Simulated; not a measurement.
# A series of single points on Hg

System: Hg (Im-3m, 1 atom in the cell).
Method: DFT PBE, spin-orbit coupling, plane waves, PAW.

The 5 runs differ only in the geometry, by an even scaling of the cell at fixed fractional positions. The structure was made by a generator; it need not be a known phase.

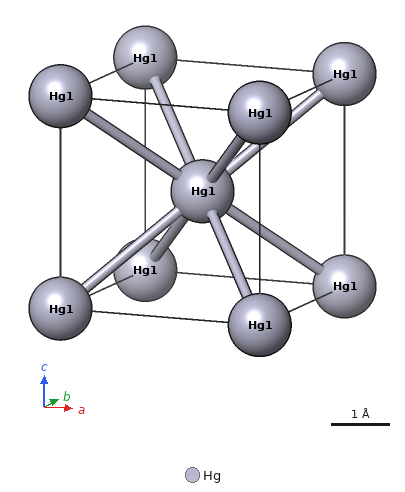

Figure 1. The structure of run 3 (ball-and-stick view of the cell 2 times as large as that of the calculation, set on its symmetry axes, seen slightly off an axis; atoms are numbered from 1 in the order of the input).

**Input of run 3**
```yaml
crystal:
  lattice:
    - [-1.8969977549, 1.8969977549, 1.8969977549]
    - [1.8969977549, -1.8969977549, 1.8969977549]
    - [1.8969977549, 1.8969977549, -1.8969977549]
  atoms:
    - { symbol: Hg, position: [0.0, 0.0, 0.0] }
basis:
  ecutwfc: 420
  ecutrho_ratio: 4
kpoints:
  mp_grid: { grid: [16, 16, 16] }
hamiltonian:
  xc: pbe
scf:
  occupations: { method: gaussian, width: 0.05 }
output:
  forces: true
  stress: true
  eigenvalues: true
  populations: true
magnetization:
  noncollinear: true
  spin_orbit: true
```

Lattice vectors (Å) and fractional positions of run 3:
```
  -1.896998    1.896998    1.896998
   1.896998   -1.896998    1.896998
   1.896998    1.896998   -1.896998
Hg  0.000000  0.000000  0.000000
```

Run 2 differs from it as follows:
```diff
-    - [-1.8969977549, 1.8969977549, 1.8969977549]
-    - [1.8969977549, -1.8969977549, 1.8969977549]
-    - [1.8969977549, 1.8969977549, -1.8969977549]
+    - [-1.8955097175, 1.8955097175, 1.8955097175]
+    - [1.8955097175, -1.8955097175, 1.8955097175]
+    - [1.8955097175, 1.8955097175, -1.8955097175]
```

**Results, with one run withheld**

| run | volume per atom (Å³) | free energy per atom, from the lowest run given (meV) | pressure (GPa) |
| --- | --- | --- | --- |
| 1 | 26.770 | 0.45 | 0.28 |
| 2 | 27.242 | ? | ? |
| 3 | 27.306 | 0.00 | 0.00 |
| 4 | 28.573 | 2.63 | −0.65 |
| 5 | 28.706 | 3.19 | −0.69 |

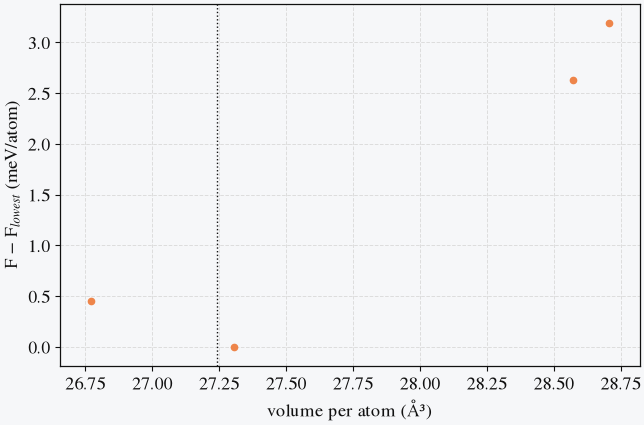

Figure 2. Free energy per atom of the runs given; the dotted line marks run 2.

What should run 2 give?

A quadratic polynomial in V^(−2/3) (the Birch–Murnaghan form), fitted to the 4 runs given, misses them by at most 0.01 meV per atom. With x = V^(−2/3) − 0.10892 Å⁻², it reads F = 0.47748 − 671.25 x + 2.3417e+05 x² (meV per atom). At run 2 it gives 0.00 meV per atom, and the run itself gives 0.01. The slope of the fit gives a pressure −dF/dV of 0.02 GPa there, and the run prints 0.03 GPa. The fit has its minimum at 27.279 Å³ per atom, where V d²F/dV² gives 14.9 GPa: the bulk modulus at this level, since symmetry fixes the shape and the positions.

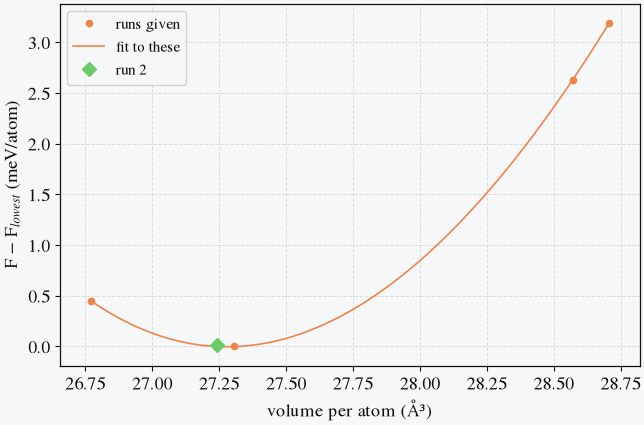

Figure 3. The fit and the withheld run.

**Output, shortened to warnings, some set-up lines, iterations and results (run 2)**
```
Basis set: ecut = 420 eV, 555 PW (Γ), exchange–correlation on 48×48×48 points (8 copies of the dense FFT grid, shifted against one another)
Symmetry: 48 space group operations + 48 with time reversal
k-points: 145 of 4096
Initial density: superposition of atomic densities (chi_scale 0.1, normalization cell)
[...]
SCF iter   1: F=—  HF=-13854.045733 eV  |F-HF|=—  |Δ(HF+E_count)|=         —  Δρ=1.54e-2  dr2=8.86e-2  dr2_m=0.00e0 (ungated)  ethr=3.10e-3  |M|=0.00e0 ∫|m|=0.00e0 μB  …
SCF iter   2: F=—  HF=-13854.026645 eV  |F-HF|=—  |Δ(HF+E_count)|=   1.91e-2  Δρ=6.95e-3  dr2=1.49e-2  dr2_m=0.00e0 (ungated)  ethr=4.43e-4  |M|=0.00e0 ∫|m|=0.00e0 μB  …
SCF iter   3: F=—  HF=-13854.024805 eV  |F-HF|=—  |Δ(HF+E_count)|=   1.84e-3  Δρ=2.74e-3  dr2=1.13e-3  dr2_m=0.00e0 (ungated)  ethr=7.46e-5  |M|=0.00e0 ∫|m|=0.00e0 μB  …
SCF iter   4: F=—  HF=-13854.024969 eV  |F-HF|=—  |Δ(HF+E_count)|=   1.64e-4  Δρ=3.16e-4  dr2=1.05e-5  dr2_m=0.00e0 (ungated)  ethr=5.66e-6  |M|=0.00e0 ∫|m|=0.00e0 μB  …
SCF iter   5: F=—  HF=-13854.024971 eV  |F-HF|=—  |Δ(HF+E_count)|=   2.24e-6  Δρ=6.40e-5  dr2=4.48e-7  dr2_m=0.00e0 (ungated)  ethr=5.26e-8  |M|=0.00e0 ∫|m|=0.00e0 μB  …
SCF iter   6: F=-13854.024972 eV  HF=-13854.024972 eV  |F-HF|=2.85e-9  |Δ(HF+E_count)|=   3.40e-7  Δρ=5.18e-6  dr2=2.29e-9  dr2_m=0.00e0 (ungated)  ethr=5.00e-10  |M|=0.00e0 …
SCF 1 converged in 6 iterations: F = -13854.024972 eV  dr2 = 2.29e-9
SCF converged after 6 iterations
Magnetization: |M| = 0.0000 μB,  M = (+0.0000, +0.0000, +0.0000) μB
Absolute magnetization: 0.0000 μB (∫|m|)
  site 0: m = (+0.0000, +0.0000, +0.0000) μB, |m| = 0.0000 μB  (R = 1.35 Å)
Free energy (F): -13854.024972 eV
Harris-Foulkes:  -13854.024972 eV  (|F-HF|=2.85e-9)
Internal energy: -13854.024428 eV  (E = F + TS)
E sigma→0 (E₀):  -13854.024700 eV
Entropy (-TS):   -0.000543 eV (-0.543 meV/atom)
Fermi energy:    12.119747 eV
--- Per-component energies (eV) ---
  E_band       = -439.913378
  E_kinetic    = 604.961088
  E_local      = -2708.331619  (includes V_loc(G=0)·N_el)
  E_nonlocal   = 57.215668
  E_hartree    = 1152.772617
  E_xc         = -220.817215
  E_vxc        = -262.730802  (∫ρ·V_xc dr)
  E_paw        = -9975.204225  (= ΣΔE_a)
  E_vpaw       = -436.572850  (= ΣTr[D̂ρ^β])
  E_aug_tail   = 0.000879  (compensation charges beyond the density's cutoff)
  E_ewald      = -2764.621621
  E_smearing   = -0.000543  (= −TS)
  E_closure    = -0.000000  (closes the sum)
  Σ components = -13854.024972   (vs F -13854.024972, Δ=0.00e0)
--- Forces (eV/Å), atoms counted from 1 ---
  atom   1  Hg    -0.00000000     0.00000000     0.00000000
  max |Σ_I F_I| component: 1.55e-29 eV/Å
--- Stress (GPa, compression-positive) ---
        0.031631       0.000000       0.000000
       -0.000000       0.031631      -0.000000
       -0.000000      -0.000000       0.031631
  P = ⅓ Tr σ = 0.0316 GPa (0.316 kbar)
--- Löwdin populations: 1 site ---
  site symbol       q [e]
     0     Hg     19.7978
  spilling = 0.010111 (of n_electrons = 20.000000)
```

Run times: 5 timed runs behind this (PBE single point with spin-orbit coupling) took 4 to 4.7 s of wall time each (median 4 s), on 4 threads (processor not recorded). The program was a development build.
